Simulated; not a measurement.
## Run report: Ni, geometry relaxation (part 2 of 2)

Continued. System: Ni (1 atom in the cell). Method: DFT, PBE, PAW with the program's default frozen-core files, scalar-relativistic, spin-polarised; cutoff 420 eV, 24×24×24 k-mesh, Fermi–Dirac smearing of 0.08 eV, collinear spins. The structure was built on a prototype by a generator; it need not be a known phase. Its volume is 0.49 times that of the source entry. It belongs to a series of runs on one base structure; here: fcc relaxed under pressure, PAW files.

Geometry of the input (Å; fractional positions):
```
0.0000  1.3905  1.3905
1.3905  0.0000  1.3905
1.3905  1.3905  0.0000
Ni 0.0000  0.0000  0.0000
```

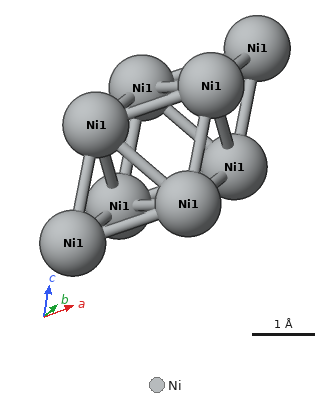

The geometry at step 2 of the log (ball-and-stick view of the cell of the calculation, seen slightly off an axis; atoms are numbered from 1 in the order of the input).

### What the program printed, continued
```
SCF iter   1: F=—  HF=-5833.154464 eV  |F-HF|=—  |Δ(HF+E_count)|=         —  Δρ=1.39e-4 (↑1.02e-4 ↓1.39e-4)  dr2=7.40e-7  dr2_m=2.25e-7  M=0.000 μB ∫|m|=0.000 μB  β_m=0.30  ethr=3.04e-9  ⟨swp⟩=2.7  Hψ=73336  notcnv=0
preconditioner: auto → none  [metal: Δε(μ)=0.012 eV  Ē_g=28.173 eV  σ=0.080 eV  W_gap=0.04  n_scr=0 (ndim 8)  ℏωp=50.6 eV  f_vac=0.000  D(μ)=1.38/eV (n_scr^D=26)]
SCF iter   2: F=—  HF=-5833.154464 eV  |F-HF|=—  |Δ(HF+E_count)|=   9.06e-8  Δρ=5.50e-5 (↑5.50e-5 ↓5.05e-5)  dr2=1.87e-8  dr2_m=1.13e-7  M=0.000 μB ∫|m|=0.000 μB  β_m=0.35  ethr=5.56e-10  ⟨swp⟩=8.3  Hψ=88085  notcnv=0
iter 3 did not close the SCF: its close was put off for a magnetic moment that had not settled (scf_convergence_deferred on its scf_iter line)
SCF iter   3: F=-5833.154464 eV  HF=-5833.154464 eV  |F-HF|=7.46e-8  |Δ(HF+E_count)|=   1.30e-7  Δρ=3.31e-5 (↑3.11e-5 ↓3.31e-5)  dr2=1.02e-8  dr2_m=3.98e-8  M=0.000 μB ∫|m|=0.000 μB  β_m=0.56  ethr=1.04e-10  ⟨swp⟩=7.7  Hψ=64873  notcnv=0
iter 4 did not close the SCF: its close was put off for a magnetic moment that had not settled (scf_convergence_deferred on its scf_iter line)
SCF iter   4: F=-5833.154464 eV  HF=-5833.154464 eV  |F-HF|=1.34e-9  |Δ(HF+E_count)|=   8.53e-8  Δρ=5.54e-6 (↑5.54e-6 ↓5.48e-6)  dr2=3.23e-9  dr2_m=3.97e-11  M=0.000 μB ∫|m|=0.000 μB  β_m=0.73  ethr=5.65e-11  ⟨swp⟩=5.8  Hψ=68619  notcnv=0
iter 5 did not close the SCF: its close was put off for a magnetic moment that had not settled (scf_convergence_deferred on its scf_iter line)
SCF iter   5: F=-5833.154464 eV  HF=-5833.154464 eV  |F-HF|=9.09e-12  |Δ(HF+E_count)|=  8.34e-10  Δρ=1.10e-6 (↑1.10e-6 ↓9.72e-7)  dr2=5.19e-13  dr2_m=5.26e-11  M=0.000 μB ∫|m|=0.000 μB  β_m=0.87  ethr=1.79e-11  ⟨swp⟩=5.5  Hψ=57987  notcnv=0
iter 6 did not close the SCF: its close was put off for a magnetic moment that had not settled (scf_convergence_deferred on its scf_iter line)
SCF iter   6: F=-5833.154464 eV  HF=-5833.154464 eV  |F-HF|=5.46e-12  |Δ(HF+E_count)|=  1.18e-11  Δρ=1.09e-6 (↑1.09e-6 ↓9.07e-7)  dr2=9.04e-13  dr2_m=4.92e-11  M=0.000 μB ∫|m|=0.000 μB  β_m=0.93  ethr=1.00e-12  ⟨swp⟩=4.0  Hψ=46439  notcnv=0
SCF iter   7: F=-5833.154464 eV  HF=-5833.154464 eV  |F-HF|=1.82e-12  |Δ(HF+E_count)|=  4.91e-11  Δρ=5.27e-7 (↑5.27e-7 ↓4.82e-7)  dr2=5.26e-14  dr2_m=1.25e-11  M=0.000 μB ∫|m|=0.000 μB  ethr=1.00e-12  ⟨swp⟩=4.8  Hψ=53362  notcnv=0
the starting moments were not kept: the SCF closed with an absolute magnetisation of 2.0e-5 μB, where they sum to 1 μB in size (1 site). That is at most 0.1 of that sum. Measured as dr2_m measures the in/out step, that magnetisation stands 1.3e-9 eV from none, at or under the dr2_threshold of 1.0e-7 eV: it is no larger than a step whose dr2_m would equal this threshold.
SCF 3 converged in 7 iterations: F = -5833.154464 eV  dr2 = 5.26e-14
relax step   3: F+E_penalty+E_count = -5833.15446427 eV  Δ(F+E_penalty+E_count) = +1.496e-2 eV  max|allowed force component| = 0.000e0 eV/Å  Δτ_max = 0.0000 Å  P = +739.998 GPa  Ω = 5.384 Å³  energy of the carried Pulay correction = -5.142e-5 eV  (7 SCF iters, accepted)
Initial wavefunctions: pseudopotential atomic-orbital guess (no wavefunctions were taken with the density)
iter 1 solved again at ethr=2.51e-8 eV; its pass at ethr=3.10e-3 eV (dr2=4.52e-6 eV) is discarded
SCF iter   1: F=—  HF=-5833.154503 eV  |F-HF|=—  |Δ(HF+E_count)|=         —  Δρ=3.30e-6 (↑3.30e-6 ↓2.75e-6)  dr2=2.58e-10  dr2_m=1.24e-11  M=0.000 μB ∫|m|=0.000 μB  β_m=0.30  ethr=2.51e-8  ⟨swp⟩=4.2  Hψ=96382  notcnv=0
eigensolver tolerance schedule: the retry pair's looser diagonalisation over-reported the residual by 17484.88 of it (diagonalisation noise at 0.16 of the residual, at the tolerance the schedule requests for it); recorded, not acted on — ethr = c·dr2/N_el stays at c = 1.0e-1
SCF iter   2: F=—  HF=-5833.154505 eV  |F-HF|=—  |Δ(HF+E_count)|=   1.59e-6  Δρ=2.49e-6 (↑2.49e-6 ↓1.94e-6)  dr2=1.41e-10  dr2_m=1.15e-11  M=0.000 μB ∫|m|=0.000 μB  β_m=0.65  ethr=1.44e-12  ⟨swp⟩=10.3  Hψ=79162  notcnv=0
SCF iter   3: F=-5833.154505 eV  HF=-5833.154505 eV  |F-HF|=5.46e-12  |Δ(HF+E_count)|=  2.59e-10  Δρ=7.96e-7 (↑1.43e-7 ↓7.96e-7)  dr2=1.29e-11  dr2_m=8.61e-12  M=0.000 μB ∫|m|=0.000 μB  ethr=1.00e-12  ⟨swp⟩=5.0  Hψ=57451  notcnv=0
the starting moments were not kept: the SCF closed with an absolute magnetisation of 1.7e-5 μB, where they sum to 1 μB in size (1 site). That is at most 0.1 of that sum.
SCF 4 converged in 3 iterations: F = -5833.154505 eV  dr2 = 1.29e-11
relax step   4: F+E_penalty+E_count = -5833.15450468 eV  Δ(F+E_penalty+E_count) = -4.041e-5 eV  max|allowed force component| = 0.000e0 eV/Å  Δτ_max = 0.0000 Å  P = +739.996 GPa  Ω = 5.384 Å³  stress off target by 3.55e-3 GPa  SCF on the basis re-selected at this cell (its energy is not comparable with the rows above)  (3 SCF iters)
```

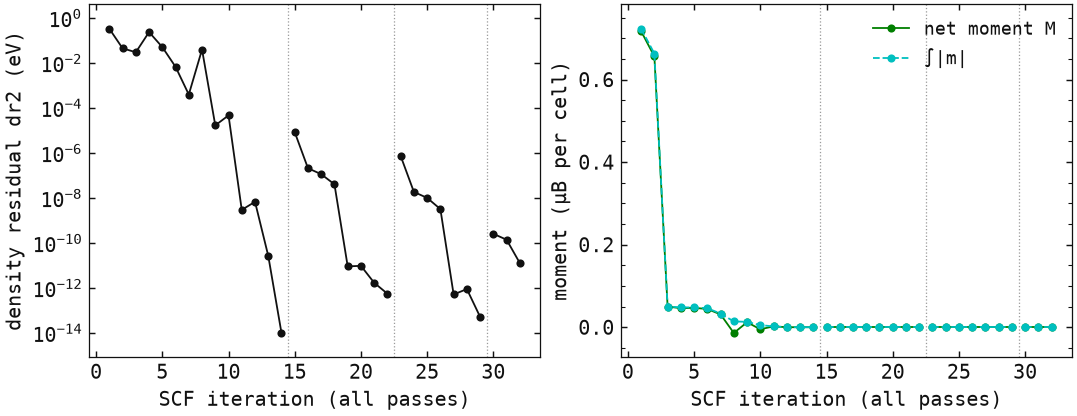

Convergence of the self-consistent field: density residual dr2 and magnetic moment against the SCF iteration. The dotted lines part the SCF passes of the relaxation: geometry steps, rejected trials and re-solves on a re-selected basis. The passes take 14, 8, 7 and 3 iterations. The net moment goes from 0.7 to 0.0 μB per cell, and ∫|m| falls to zero.

```
basis re-selected at this cell: Δ(F+E_penalty+E_count) = -4.041e-5 eV, ΔP = -0.001 GPa vs the last step (what re-selecting the basis moved, of the pressure what is left beyond the Pulay correction that the steps carried, after the strain that the cell walked since its last selection, with what the two solves' SCF thresholds leave and, on support functions, any second-order correction that the steps lacked; it is no measure of the basis error at this ecutwfc). This SCF's stress stands 3.55e-3 GPa from its target on what of the cell is left free (relax.cell.stress_tol is 3.70e-1 GPa) and its largest allowed force component is 0.00e0 eV/Å (relax.f_tol is 5.00e-3 eV/Å): within both
SCF converged after 3 iterations
Magnetization: 0.0000 μB (9.0000 up, 9.0000 down)
Absolute magnetization: 0.0000 μB (∫|ρ↑−ρ↓|, with the PAW one-centre terms)
Spin contamination: 0.0000 ħ² per cell (⟨S²⟩ above its minimum at these occupations)
Per-site moments (μB) at R_I (Å): [(1.7238048220628005e-5, 0.8115318822588509)]
Free energy (F): -5833.154505 eV
Harris-Foulkes:  -5833.154505 eV  (|F-HF|=5.46e-12)
Internal energy: -5833.126096 eV  (E = F + TS)
E sigma→0 (E₀):  -5833.140300 eV
Entropy (-TS):   -0.028409 eV (-28.409 meV/atom)
Fermi energy:    41.432305 eV
--- Per-component energies (eV) ---
  E_band       = 87.532795
  E_kinetic    = 307.586057
  E_local      = -2219.850892  (includes V_loc(G=0)·N_el)
  E_nonlocal   = 649.341354
  E_hartree    = 1000.780856
  E_xc         = -92.946902
  E_vxc        = -120.385589  (∫ρ·V_xc dr)
  E_paw        = -1633.921184  (= ΣΔE_a)
  E_vpaw       = -530.719998  (= ΣTr[D̂ρ^β])
  E_aug_tail   = 0.000384  (compensation charges beyond the density's cutoff)
  E_ewald      = -3844.115769
  E_smearing   = -0.028409  (= −TS)
  E_closure    = 0.000000  (closes the sum)
  Σ components = -5833.154505   (vs F -5833.154505, Δ=0.00e0)
--- Forces (eV/Å), atoms counted from 1 ---
  atom   1  Ni     0.00000000     0.00000000     0.00000000
  max |Σ_I F_I| component: 8.83e-32 eV/Å
--- Stress (GPa, compression-positive) ---
      739.996453      -0.000000      -0.000000
       -0.000000     739.996453      -0.000000
       -0.000000      -0.000000     739.996453
  P = ⅓ Tr σ = 739.9965 GPa (7399.965 kbar)
--- Band table (eV; the first three rows and the last of 826) ---
  k-point 0 ↑: bands = ["-64.2931", "-23.3657", "-23.3657", "-23.3657", "26.8219", "36.0904", "36.0904", "36.0904", "39.2467", "39.2467", "69.6894", "79.7696", "79.7696", "79.7696"]
  k-point 1 ↑: bands = ["-64.2839", "-23.4072", "-23.3706", "-23.3706", "26.9439", "36.0338", "36.1343", "36.1343", "39.2221", "39.2221", "69.7475", "78.5678", "79.8095", "79.8095"]
  k-point 2 ↑: bands = ["-64.2566", "-23.5286", "-23.3850", "-23.3850", "27.3020", "35.8761", "36.2565", "36.2565", "39.1591", "39.1591", "69.8623", "76.2504", "79.9213", "79.9213"]
  k-point 412 ↓: bands = ["-63.5573", "-24.8528", "-24.8528", "-24.2091", "31.9536", "34.5487", "34.5487", "38.9112", "41.9747", "55.5773", "55.5773", "58.0946", "62.7785", "84.3837"]
--- Relaxed structure (3 steps of the walk, 3 accepted, 1 SCFs on fresh bases) ---
  F+E_penalty+E_count = -5833.15450468 eV   max|allowed force component| = 0.000e0 eV/Å   (the final SCF, on the basis selected at the relaxed cell)
  cell:  # Å, volume = 5.3843 Å³
    - [-7.006136545231436e-35, 1.3911265384104639, 1.3911265384104639]
    - [1.3911265384104639, -2.961684994120562e-34, 1.3911265384104639]
    - [1.3911265384104639, 1.3911265384104639, -1.8152262867190542e-34]
  atoms:
    - { symbol: Ni, position: [0.0, 0.0, 0.0] }
```

### File rho_z.tsv
```
# z_ang	rho[e/angstrom^3]	rho_spin[e/angstrom^3]
# format = dft-planar-average/11
# lattice	-0.000000000	1.391126538	1.391126538
# lattice	1.391126538	-0.000000000	1.391126538
# lattice	1.391126538	1.391126538	-0.000000000
# sites	1
# site	28	0.000000000	0.000000000	0.000000000
0.000000	7.368502e0	9.292521e-6
0.131157	6.756626e0	8.264960e-6
0.262313	5.266849e0	5.919877e-6
0.393470	3.611188e0	3.569930e-6
0.524627	2.310985e0	1.875921e-6
0.655783	1.496626e0	8.238478e-7
0.786940	1.064314e0	2.177571e-7
0.918097	8.820199e-1	-7.218232e-8
1.049253	8.820199e-1	-7.218232e-8
1.180410	1.064314e0	2.177571e-7
1.311567	1.496626e0	8.238478e-7
1.442723	2.310985e0	1.875921e-6
1.573880	3.611188e0	3.569930e-6
1.705037	5.266849e0	5.919877e-6
1.836193	6.756626e0	8.264960e-6
```

### File v_z.tsv
```
# z_ang	v_es[eV]	v_tot_up[eV]	v_tot_dn[eV]
# format = dft-planar-average/11
# xc	pbe
# density_cutoff_ev	1680
# datasets	Ni=:simpson_from_first_knot:soft
# lattice	-0.000000000	1.391126538	1.391126538
# lattice	1.391126538	-0.000000000	1.391126538
# lattice	1.391126538	1.391126538	-0.000000000
# sites	1
# site	28	0.000000000	0.000000000	0.000000000
0.000000	4.826319e0	-1.339700e1	-1.339700e1
0.131157	5.631117e0	-1.245453e1	-1.245453e1
0.262313	7.970730e0	-9.724992e0	-9.724991e0
0.393470	1.159968e1	-5.517932e0	-5.517931e0
0.524627	1.612132e1	-3.201790e-1	-3.201785e-1
0.655783	2.093348e1	5.165762e0	5.165761e0
0.786940	2.524442e1	1.003820e1	1.003820e1
0.918097	2.789242e1	1.301347e1	1.301346e1
1.049253	2.789242e1	1.301347e1	1.301346e1
1.180410	2.524442e1	1.003820e1	1.003820e1
1.311567	2.093348e1	5.165762e0	5.165761e0
1.442723	1.612132e1	-3.201790e-1	-3.201785e-1
1.573880	1.159968e1	-5.517932e0	-5.517931e0
1.705037	7.970730e0	-9.724992e0	-9.724991e0
1.836193	5.631117e0	-1.245453e1	-1.245453e1
```

### Trajectory as extended XYZ (Å, eV, eV/Å), 4 frames, from step=1 to step=4
```
1
Lattice="0.0000 1.3905 1.3905 1.3905 0.0000 1.3905 1.3905 1.3905 0.0000" Properties=species:S:1:pos:R:3:forces:R:3 step=1 energy=-5833.11899 pressure_GPa=743.92
Ni    0.0000    0.0000    0.0000    0.0000   0.0000   0.0000
1
Lattice="0.0000 1.3914 1.3914 1.3914 0.0000 1.3914 1.3914 1.3914 0.0000" Properties=species:S:1:pos:R:3:forces:R:3 step=2 energy=-5833.16942 pressure_GPa=738.35
Ni    0.0000    0.0000    0.0000    0.0000   0.0000   0.0000
1
Lattice="0.0000 1.3911 1.3911 1.3911 0.0000 1.3911 1.3911 1.3911 0.0000" Properties=species:S:1:pos:R:3:forces:R:3 step=3 energy=-5833.15446 pressure_GPa=740.00
Ni    0.0000    0.0000    0.0000    0.0000   0.0000   0.0000
1
Lattice="0.0000 1.3911 1.3911 1.3911 0.0000 1.3911 1.3911 1.3911 0.0000" Properties=species:S:1:pos:R:3:forces:R:3 step=4 energy=-5833.15451 pressure_GPa=740.00
Ni    0.0000    0.0000    0.0000    0.0000   0.0000   0.0000
```

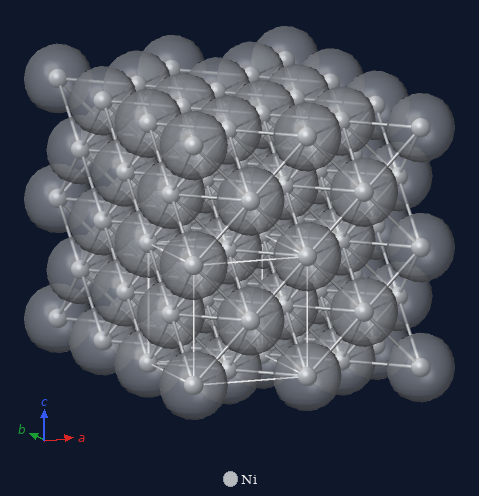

Isosurface of the valence charge density (pseudo) at 1.5 e/Å³ (grey), seen slightly off an axis. Sticks mark near contacts. The outline is the cell set on symmetry axes. At this value the density breaks into separate islands; it holds about 85 % of the electrons treated as valence (semicore included). It is pinched off along the Ni–Ni (1.97 Å) contacts. On the grid the lowest density along these lines, outside the cores, is 0.94 e/Å³ (Ni–Ni, 1.97 Å). In a PAW calculation such maps are meaningful between the atoms, not at the nuclei.

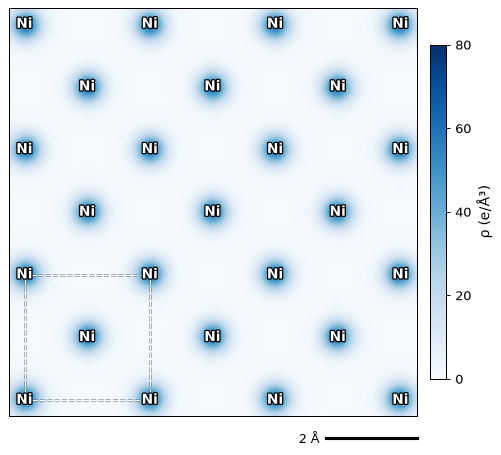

Valence electron density on the (010) plane of the conventional cell. Atoms in the plane: Ni. Ni–Ni (1.97 Å): ρ is about 0.94 e/Å³ halfway. Away from the nuclei the density in this plane falls to 0.55 e/Å³ at its lowest.

Run time: the run behind this took 22 s on 2 threads of Arm Neoverse V1, with a peak memory of 0.35 GiB. Command: `dft run input.yaml --threads 2 --pin off --max-ram 7168MiB --backend cpu --events-out ev --progress --plain --runs-dir out`. The host was shared, so the time is rough. The program was a development build.
